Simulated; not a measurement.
# Geometry relaxation, with input and output: CdSe

System: CdSe (P6₃mc, 4 atoms in the cell).
Method: DFT, PBE, plane-wave PAW, default files, scalar-relativistic, frozen cores, no spin polarisation.

It belongs to a series of runs on one base structure; here: z stretched by +1 %, ions relaxed.

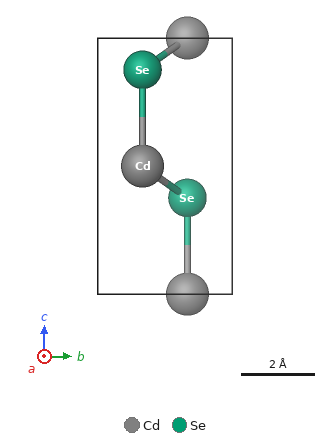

Figure 1. The starting structure (ball-and-stick view of the cell of the calculation, along the a axis). Near neighbours in the crystal (not all of them lie inside the picture): Cd has 4 Se at 2.63 to 2.66 Å; Se has 4 Cd at 2.63 to 2.66 Å.

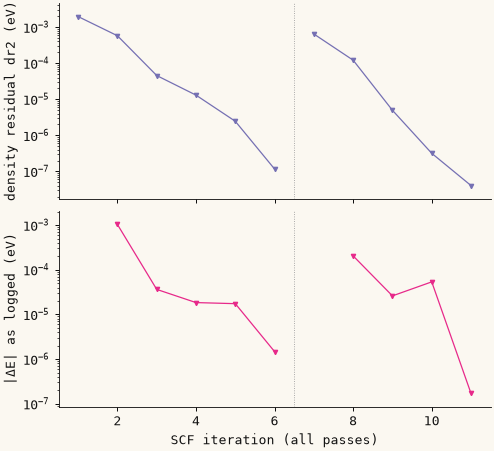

Figure 2. Convergence of the self-consistent field: density residual dr2 and size of the energy change against the SCF iteration. The dotted lines part the SCF passes of the relaxation: geometry steps, rejected trials and re-solves on a re-selected basis. The passes take 6 and 5 iterations.

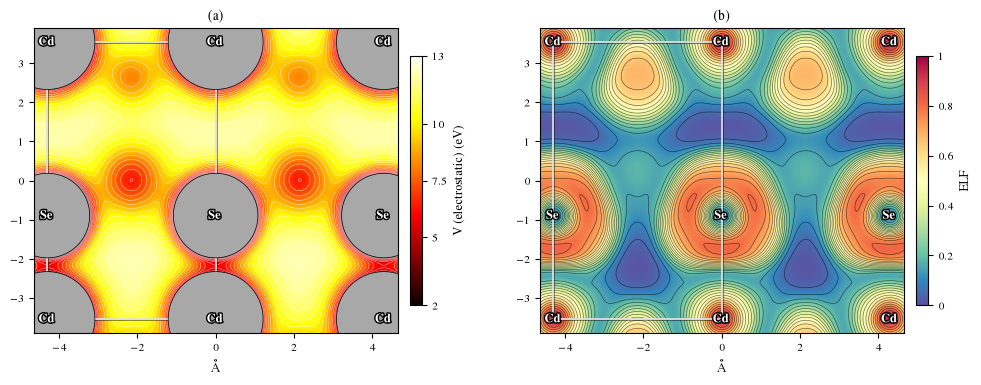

Figure 3. (a) electrostatic potential (local pseudopotential plus Hartree) felt by an electron; (b) ELF on the (100) plane of the conventional cell. Grey discs, where drawn, cover atomic cores. Cd–Se (2.64 Å): the ELF is about 0.40 at the midpoint. The strong features right at Cd lie inside the PAW spheres (semicore, d or f shells) and say nothing about bonding. Outside the cores the potential energy rises away from the atoms and is highest about 2.5 Å from the nearest atoms; outside the discs it spans about 9 eV, and its zero is arbitrary. The fields are those of the smooth PAW valence density.

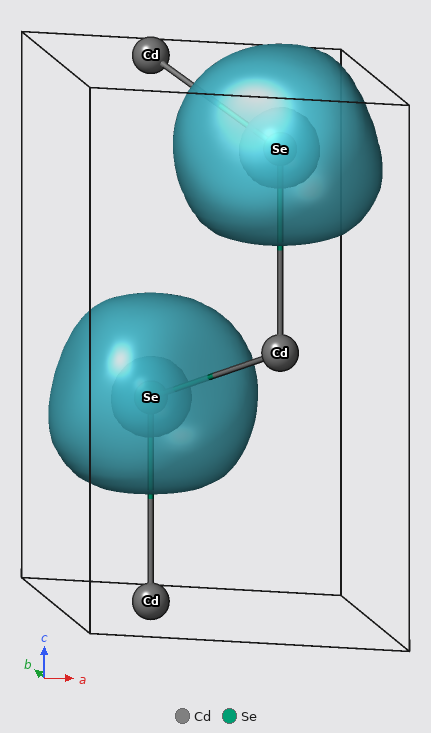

Figure 4. Isosurface of the ELF at 0.6 (cyan), seen slightly off an axis. Only the valence region is drawn (cores and ρ < 0.01 e/Å³ removed). Sticks mark near contacts. The outline is the cell set on symmetry axes. Profiles from the grid: Cd–Se (2.64 Å): the ELF is about 0.40 at the midpoint.

The input that produced these results follows, with the program's output.

### Input
```yaml
crystal:
  lattice:
    - [4.299, 0.0, 0.0]
    - [-2.1495, 3.7230432109, 0.0]
    - [0.0, 0.0, 7.0801]
  atoms:
    - { symbol: Cd, position: [0.3333333333, 0.6666666667, 0.0004794864] }
    - { symbol: Cd, position: [0.6666666667, 0.3333333333, 0.5004794864] }
    - { symbol: Se, position: [0.3333333333, 0.6666666667, 0.3763105136] }
    - { symbol: Se, position: [0.6666666667, 0.3333333333, 0.8763105136] }
kpoints:
  mp_grid: { grid: [12, 12, 6] }
scf:
  occupations: { method: fermi_dirac, width: 0.02 }
hamiltonian:
  xc: pbe
  pseudopotentials: { kind: paw, frozen_core: stored }
output:
  forces: true
  stress: true
  populations: true
  efg: {}
  write_density: true
  write_potential: true
  elf: true
  volumetric_format: npy
relax:
  f_tol: 0.02
  max_steps: 60
```

Launched with:
```bash
dft run input.yaml --threads 1 --pin off --max-ram 3072MiB --backend cpu --events-out ev --progress --plain --runs-dir out
```

### The program's output
```
Warning: output.stress: scf.convergence.dr2_threshold = 1e-7 eV (the SCF's general default) is looser than the 4e-10 eV advised for a printed stress (1e-10 eV for each atom of the cell: 4). What an SCF threshold leaves in a stress goes as its square root, and in the free energy as the threshold itself, and one threshold admits the most on a small cell: of the crystals measured, under no hybrid functional and no lock of the moments, on runs that ended without the residual-converged pass, on stresses that held no estimate of that error, the worst erred by over 100 MPa in a component at 1e-7 eV an atom and by under 5 at 1e-10. Every solve of this run answers to scf.convergence.dr2_threshold, and the tensor of one is reported: a single SCF on the reported geometry and on this run's grids (its basis.xc_grid and basis.ecutrho_ratio typed), with scf.convergence.dr2_threshold at 4e-10 eV or tighter, prints it and tightens no other solve. Else set scf.convergence.dr2_threshold to 4e-10 eV or tighter. The threshold is an SCF's pass mark: one that does not reach it within its budget of iterations ends unconverged, or closes short of it on a stop that the run arms, and scf.convergence.dr2_threshold's page says what that costs each kind of run
Cd: output.efg is read without spin–orbit coupling, which moves field gradients at and beside such atoms by some per cent and up to a factor of two; PAW files take it under magnetization.noncollinear and magnetization.spin_orbit
Engine: dft, x86_64-unknown-linux-gnu
Pseudopotentials: kind: paw
Pseudopotential: Cd, paw, valence charge 20, recommended cutoff 420 eV (normal), Cd.paw
Pseudopotential: Se, paw, valence charge 16, recommended cutoff 420 eV (normal), Se.paw
Functional definition: PBE
  parameter kappa = 0.804
  parameter beta = 0.06672455060314922
  exchange = pbe_x(kappa = kappa, mu = beta*pi^2/3)
  correlation = pbe_c(beta = beta)
Crystal: 4 atoms, lattice volume = 113.320 Å³
Basis set: ecut = 420 eV, 2237 PW (Γ), exchange–correlation on 60×60×96 points (8 copies of the dense FFT grid, shifted against one another)
Bands: 44, of which v1, the nominal top of the filled ones, is band 36 counted from 1 (35 counted from 0)
Symmetry: 12 space group operations
Space group: P63mc (ITA 186), of the structure as read, at distance tolerance 4.8e-5 Å
k-points: 76 of 864 (time reversal used)
Non-local potential: Cd, projectors of the file, l = 0: 3, l = 1: 2, l = 2: 2, l = 3: 1
Non-local potential: Se, projectors of the file, l = 0: 2, l = 1: 2, l = 2: 3, l = 3: 1
PAW form: soft (Blöchl's): semilocal exchange-correlation on the pseudo side does not see the compensation charge
PAW one-centre angular grid: Cd, 590 points (default); XC on 64 Gauss nodes
PAW one-centre angular grid: Se, 590 points (default); XC on 64 Gauss nodes
Initial density: superposition of atomic densities (neutral atoms: chi_scale 0, normalization atom), corrected by the library's trained network
Initial wavefunctions: pseudopotential atomic-orbital guess
Functional: x = pbe(κ = 0.804, μ = 0.2195149727645171), c = pbe(β = 0.06672455060314922)
SCF iter   1: F=—  HF=-27449.544851 eV  |F-HF|=—  |Δ(HF+E_count)|=         —  Δρ=9.21e-4  dr2=1.96e-3  ethr=1.77e-3  ⟨swp⟩=6.5  Hψ=12482  notcnv=0
preconditioner: auto → Resta (q_TF=auto, 2.530 Å⁻¹)  ε∞=4.0  [insulator: Δε(μ)=0.628 eV  Ē_g=12.116 eV  σ=0.020 eV  W_gap=1.00  n_scr=34 (ndim 8)  ℏωp=20.9 eV  f_vac=0.204  D(μ)=0.00/eV (n_scr^D=0)  ε∞_Penn≈4.0]
SCF iter   2: F=—  HF=-27449.545880 eV  |F-HF|=—  |Δ(HF+E_count)|=   1.03e-3  Δρ=5.24e-4  dr2=5.76e-4  ethr=2.72e-6  ⟨swp⟩=2.0  Hψ=5676  notcnv=0  defer=208
SCF iter   3: F=—  HF=-27449.545916 eV  |F-HF|=—  |Δ(HF+E_count)|=   3.63e-5  Δρ=2.30e-4  dr2=4.54e-5  ethr=8.00e-7  ⟨swp⟩=2.0  Hψ=4793  notcnv=0  defer=208
SCF iter   4: F=—  HF=-27449.545934 eV  |F-HF|=—  |Δ(HF+E_count)|=   1.84e-5  Δρ=1.03e-4  dr2=1.30e-5  ethr=6.31e-8  ⟨swp⟩=2.8  Hψ=5706  notcnv=0  defer=208
iter 5 did not close the SCF: its close was put off for the readings that it lacked (scf_convergence_deferred on its scf_iter line)
SCF iter   5: F=-27449.545953 eV  HF=-27449.545952 eV  |F-HF|=6.69e-7  |Δ(HF+E_count)|=   1.74e-5  Δρ=3.82e-5  dr2=2.45e-6  ethr=1.81e-8  ⟨swp⟩=2.0  Hψ=4459  notcnv=0  defer=208
SCF iter   6: F=-27449.545954 eV  HF=-27449.545953 eV  |F-HF|=2.34e-7  |Δ(HF+E_count)|=   1.47e-6  Δρ=1.06e-5  dr2=1.16e-7  ethr=3.41e-9  ⟨swp⟩=6.0  Hψ=19702  notcnv=0
SCF 1 converged in 6 iterations: F = -27449.545954 eV  dr2 = 1.16e-7
  greatest PAW one-centre occupation: 1.000 electrons in one spin orbital (limit 2), on the Cd atom at site 1 (counted from 0), in its partial waves of l = 0
relax step   1: F+E_penalty+E_count = -27449.54595360 eV  Δ(F+E_penalty+E_count) = +0.000e0 eV  max|allowed force component| = 7.316e-2 eV/Å  Δτ_max = 0.0000 Å  (6 SCF iters, dr2 threshold 1.00e-5 eV, accepted)
Initial density: handed on by an earlier stage of this run
Initial wavefunctions: those handed on with the density
iter 1 solved again at ethr=8.50e-7 eV; its pass at ethr=3.10e-3 eV (dr2=6.12e-4 eV) is discarded
SCF iter   1: F=—  HF=-27449.547411 eV  |F-HF|=—  |Δ(HF+E_count)|=         —  Δρ=9.33e-4  dr2=6.44e-4  ethr=8.50e-7  ⟨swp⟩=2.0  Hψ=9493  notcnv=0  defer=217
preconditioner: auto → Resta (q_TF=auto, 2.530 Å⁻¹)  ε∞=4.0  [insulator: Δε(μ)=0.633 eV  Ē_g=12.110 eV  σ=0.020 eV  W_gap=1.00  n_scr=34 (ndim 8)  ℏωp=20.9 eV  f_vac=0.204  D(μ)=0.00/eV (n_scr^D=0)  ε∞_Penn≈4.0]
SCF iter   2: F=—  HF=-27449.547207 eV  |F-HF|=—  |Δ(HF+E_count)|=   2.04e-4  Δρ=4.20e-4  dr2=1.21e-4  ethr=8.50e-7  ⟨swp⟩=2.3  Hψ=4517  notcnv=0  defer=217
SCF iter   3: F=—  HF=-27449.547181 eV  |F-HF|=—  |Δ(HF+E_count)|=   2.60e-5  Δρ=6.85e-5  dr2=4.94e-6  ethr=1.68e-7  ⟨swp⟩=2.0  Hψ=5255  notcnv=0  defer=217
SCF iter   4: F=—  HF=-27449.547127 eV  |F-HF|=—  |Δ(HF+E_count)|=   5.35e-5  Δρ=1.57e-5  dr2=3.17e-7  ethr=6.86e-9  ⟨swp⟩=2.0  Hψ=4495  notcnv=0  defer=217
SCF iter   5: F=-27449.547127 eV  HF=-27449.547127 eV  |F-HF|=9.97e-10  |Δ(HF+E_count)|=   1.70e-7  Δρ=5.82e-6  dr2=4.04e-8  ethr=1.39e-10  ⟨swp⟩=7.3  Hψ=18485  notcnv=0
SCF 2 converged in 5 iterations: F = -27449.547127 eV  dr2 = 4.04e-8
relax step   2: F+E_penalty+E_count = -27449.54712726 eV  Δ(F+E_penalty+E_count) = -1.174e-3 eV  max|allowed force component| = 5.545e-4 eV/Å  Δτ_max = 0.0080 Å  (5 SCF iters, accepted)
NSCF: frozen V_eff on 76 k-points
the band table was solved once a step of the walk had ended and its energy, with any forces and stress, was formed, with the checks that follow a solve (15639 applications of the Hamiltonian). They found nothing against the state; the energy, forces and stress were not computed again (output.eigenvalues in the input reference)
SCF converged after 5 iterations
Free energy (F): -27449.547127 eV
Harris-Foulkes:  -27449.547127 eV  (|F-HF|=9.97e-10)
Internal energy: -27449.547127 eV  (E = F + TS)
E sigma→0 (E₀):  -27449.547127 eV
Fermi energy:    7.717376 eV
--- Per-component energies (eV) ---
  E_band       = -1786.092594
  E_kinetic    = 1247.769673
  E_local      = -12806.212900  (includes V_loc(G=0)·N_el)
  E_nonlocal   = -1124.642761
  E_hartree    = 6089.675601
  E_xc         = -562.238222
  E_vxc        = -640.061624  (∫ρ·V_xc dr)
  E_paw        = -11989.272952  (= ΣΔE_a)
  E_vpaw       = -642.286397  (= ΣTr[D̂ρ^β])
  E_aug_tail   = -0.001162  (compensation charges beyond the density's cutoff)
  E_ewald      = -8304.624405
  E_smearing   = -0.000000  (= −TS)
  E_closure    = -0.000000  (closes the sum)
  Σ components = -27449.547127   (vs F -27449.547127, Δ=0.00e0)
--- Forces (eV/Å), atoms counted from 1 ---
  atom   1  Cd    -0.00000000    -0.00000000    -0.00060945
  atom   2  Cd     0.00000000     0.00000000    -0.00060945
  atom   3  Se     0.00000000    -0.00000000     0.00049956
  atom   4  Se     0.00000000     0.00000000     0.00049956
  max |Σ_I F_I| component: 2.20e-4 eV/Å
--- Stress (GPa, compression-positive) ---
        2.555434      -0.000000       0.000000
        0.000000       2.555434       0.000000
        0.000000       0.000000       2.234122
  P = ⅓ Tr σ = 2.4483 GPa (24.483 kbar)
--- PAW observables at the nuclei: V_zz in 10²¹ V/m², potentials from the cell's mean, atoms counted from 1 ---
  atom   1  Cd V_zz =    +0.132949   η = 0.0000   by run symmetry: allowed
            electrostatic potential = -7704.141380 V   contact ρ = none
  atom   2  Cd V_zz =    +0.132949   η = 0.0000   by run symmetry: allowed
            electrostatic potential = -7704.141380 V   contact ρ = none
  atom   3  Se V_zz =    +0.824831   η = 0.0000   by run symmetry: allowed
            electrostatic potential = -4709.785606 V   contact ρ = none
  atom   4  Se V_zz =    +0.824831   η = 0.0000   by run symmetry: allowed
            electrostatic potential = -4709.785606 V   contact ρ = none
--- Band table (eV; the first three rows and the last of 76) ---
  k-point 0: bands = ["-94.2378", "-94.2378", "-55.3076", "-55.3076", "-55.3075", "-55.3075", "-55.3072", "-55.3069", "-39.2609", "-39.2608", "-39.2586", "-39.2586", "-39.2586", "-39.2586", "-39.2549", "-39.2549", "-39.2549", "-39.2549", "-5.1812", "-4.8139", "-0.5238", "-0.5117", "-0.5117", "-0.4444", "-0.4444", "-0.1871", "-0.1871", "-0.1282", "-0.1282", "0.1253", "3.0156", "6.6487", "6.6487", "7.3030", "7.3905", "7.3905", "8.0235", "9.6472", "13.2868", "13.2868", "13.4518", "14.4246", "14.4246", "14.9887"]
  k-point 1: bands = ["-94.2378", "-94.2378", "-55.3076", "-55.3076", "-55.3075", "-55.3075", "-55.3071", "-55.3069", "-39.2609", "-39.2608", "-39.2586", "-39.2586", "-39.2586", "-39.2586", "-39.2549", "-39.2549", "-39.2549", "-39.2549", "-5.1566", "-4.8382", "-0.5082", "-0.5082", "-0.5056", "-0.4500", "-0.4500", "-0.1823", "-0.1823", "-0.1313", "-0.1313", "0.0344", "3.2548", "6.6014", "6.6944", "6.6944", "7.3362", "7.3362", "8.6756", "9.6861", "13.2324", "13.3261", "13.3261", "14.2907", "14.2907", "14.6424"]
  k-point 2: bands = ["-94.2378", "-94.2378", "-55.3076", "-55.3076", "-55.3075", "-55.3075", "-55.3071", "-55.3070", "-39.2609", "-39.2608", "-39.2586", "-39.2586", "-39.2586", "-39.2586", "-39.2549", "-39.2549", "-39.2549", "-39.2549", "-5.0892", "-4.9051", "-0.4980", "-0.4980", "-0.4644", "-0.4644", "-0.4449", "-0.1698", "-0.1698", "-0.1547", "-0.1403", "-0.1403", "3.8713", "5.6396", "6.8219", "6.8219", "7.1916", "7.1916", "9.4071", "9.7704", "12.9717", "13.4551", "13.4551", "13.8867", "13.9920", "13.9920"]
  k-point 75: bands = ["-94.2378", "-94.2378", "-55.3077", "-55.3077", "-55.3077", "-55.3077", "-55.3070", "-55.3070", "-39.2608", "-39.2608", "-39.2587", "-39.2587", "-39.2586", "-39.2586", "-39.2549", "-39.2549", "-39.2548", "-39.2548", "-4.7195", "-4.7195", "-0.3681", "-0.3681", "-0.3623", "-0.3623", "-0.1834", "-0.1834", "-0.1774", "-0.1774", "0.2624", "0.2624", "3.3180", "3.3180", "4.9815", "4.9815", "6.2355", "6.2355", "11.0912", "11.0912", "13.1431", "13.1431", "13.6684", "13.6684", "16.2388", "16.2388"]
--- Relaxed structure (2 steps of the walk, 2 accepted, 0 SCFs on fresh bases) ---
  F+E_penalty+E_count = -27449.54712726 eV   max|allowed force component| = 5.545e-4 eV/Å
  atoms:
    - { symbol: Cd, position: [0.33333333333333337, 0.6666666666666667, 0.001607894605868999] }
    - { symbol: Cd, position: [0.6666666666666667, 0.33333333333333337, 0.501607894605869] }
    - { symbol: Se, position: [0.33333333333333337, 0.6666666666666667, 0.37518210539413094] }
    - { symbol: Se, position: [0.6666666666666667, 0.33333333333333337, 0.875182105394131] }
--- Löwdin populations: 4 sites ---
  site symbol       q [e]
     0     Cd     18.7696
     1     Cd     18.7696
     2     Se     17.0391
     3     Se     17.0391
  spilling = 0.005312 (of n_electrons = 72.000000)
```

### File v_z.tsv
```
# z_ang	v_es[eV]	v_tot[eV]
# format = dft-planar-average/11
# xc	pbe
# density_cutoff_ev	1680
# datasets	Cd=:simpson_from_first_knot:soft	Se=:simpson_from_first_knot:soft
# lattice	4.299000000	0.000000000	0.000000000
# lattice	-2.149500000	3.723043211	0.000000000
# lattice	0.000000000	0.000000000	7.080100000
# sites	4
# site	48	0.000000000	2.482028807	0.011384055
# site	48	2.149500000	1.241014404	3.551434055
# site	34	0.000000000	2.482028807	2.656326824
# site	34	2.149500000	1.241014404	6.196376824
0.000000	3.093774e0	-8.194847e0
0.147502	4.064551e0	-6.669167e0
0.295004	4.968173e0	-5.021217e0
0.442506	5.922334e0	-3.190670e0
0.590008	6.966615e0	-1.208531e0
0.737510	8.114889e0	8.853724e-1
0.885012	9.286937e0	2.901953e0
1.032515	1.027192e1	4.481190e0
1.180017	1.088208e1	5.198853e0
1.327519	1.116939e1	5.351142e0
1.475021	1.118250e1	5.229342e0
1.622523	1.085973e1	4.549650e0
1.770025	1.003492e1	3.161724e0
1.917527	8.855933e0	1.345772e0
2.065029	7.797629e0	-3.670251e-1
2.212531	7.021180e0	-1.826123e0
2.360033	6.389829e0	-3.136269e0
2.507535	5.696170e0	-4.460446e0
2.655037	4.775970e0	-5.936087e0
2.802540	3.730764e0	-7.436392e0
2.950042	2.792643e0	-8.687336e0
3.097544	2.121552e0	-9.524498e0
3.245046	1.876307e0	-9.819902e0
3.392548	2.226843e0	-9.377286e0
3.540050	3.093774e0	-8.194847e0
3.687552	4.064551e0	-6.669167e0
3.835054	4.968173e0	-5.021217e0
3.982556	5.922334e0	-3.190670e0
4.130058	6.966615e0	-1.208531e0
4.277560	8.114889e0	8.853724e-1
4.425063	9.286937e0	2.901953e0
4.572565	1.027192e1	4.481190e0
4.720067	1.088208e1	5.198853e0
4.867569	1.116939e1	5.351142e0
5.015071	1.118250e1	5.229342e0
5.162573	1.085973e1	4.549650e0
5.310075	1.003492e1	3.161724e0
5.457577	8.855933e0	1.345772e0
5.605079	7.797629e0	-3.670251e-1
5.752581	7.021180e0	-1.826123e0
5.900083	6.389829e0	-3.136269e0
6.047585	5.696170e0	-4.460446e0
6.195087	4.775970e0	-5.936087e0
6.342590	3.730764e0	-7.436392e0
6.490092	2.792643e0	-8.687336e0
6.637594	2.121552e0	-9.524498e0
6.785096	1.876307e0	-9.819902e0
6.932598	2.226843e0	-9.377286e0
```

### Trajectory as extended XYZ (Å, eV, eV/Å), 2 frames, from step=1 to step=2
```
4
Lattice="4.2990 0.0000 0.0000 -2.1495 3.7230 0.0000 0.0000 0.0000 7.0801" Properties=species:S:1:pos:R:3:forces:R:3 step=1 energy=-27449.54595
Cd    0.0000    2.4820    0.0034    0.0000   0.0000   0.0732
Cd    2.1495    1.2410    3.5434    0.0000   0.0000   0.0732
Se    0.0000    2.4820    2.6643    0.0000   0.0000  -0.0732
Se    2.1495    1.2410    6.2044    0.0000   0.0000  -0.0732
4
Lattice="4.2990 0.0000 0.0000 -2.1495 3.7230 0.0000 0.0000 0.0000 7.0801" Properties=species:S:1:pos:R:3:forces:R:3 step=2 energy=-27449.54713
Cd    0.0000    2.4820    0.0114    0.0000   0.0000  -0.0006
Cd    2.1495    1.2410    3.5514    0.0000   0.0000  -0.0006
Se    0.0000    2.4820    2.6563    0.0000   0.0000   0.0005
Se    2.1495    1.2410    6.1964    0.0000   0.0000   0.0005
```

### Summary

- outcome: converged
- space group (tolerance 0.01 Å): P6₃mc (186)
- electrons treated: 72
- free energy: −27449.5471 eV
- Fermi energy: 7.717 eV
- pressure: 2.45 GPa
- final volume: 113.32 Å³
- field gradient V_zz (10²¹ V/m²): Cd 0.13, Cd 0.13, Se 0.82, Se 0.82
- largest force (length of the vector) at the end, held atoms and coordinates included: 0.001 eV/Å
- final cell: a = 4.299 Å, b = 4.299 Å, c = 7.080 Å, α = 90.00°, β = 90.00°, γ = 120.00°
- hardware: 1 thread of Intel Xeon @ 2.50GHz (Skylake/Cascade Lake), 189 GiB of memory available, shared host
- wall time: 1.9 min
- peak memory: 0.63 GiB

### Remarks

Warnings of the run: the field gradients leave out spin–orbit coupling; the SCF threshold is looser than advised for the printed stress.
